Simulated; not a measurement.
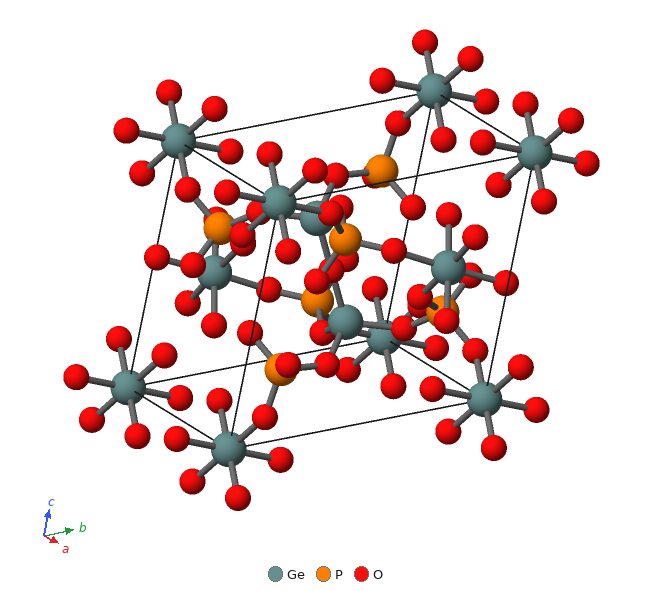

Structure drawing (ball-and-stick), viewed slightly off an axis. Lines trace the edges of the unit cell. Some neighbours outside the box are added.

A stick is drawn for Ge–O up to 2.33 Å, O–P up to 2.01 Å (cut-off distances).

The composition is Ge$_{5}$P$_{6}$O$_{25}$.

### What is P bonded to?

Each P has four O in a tetrahedral arrangement.

### How do the bonded atoms link up through the crystal?

The bonds build a three-dimensional framework.

The initial geometry was a structure as deposited in the Crystallography Open Database. Earlier steps of the study may have refined or changed the cell and positions. It was run through an electronic-structure code as a DFT input.

The run behind this (36 atoms in its input) took 9.5 min (wall time) on 4 threads of Arm Neoverse V1. The host was shared with other jobs. The program was a development build.
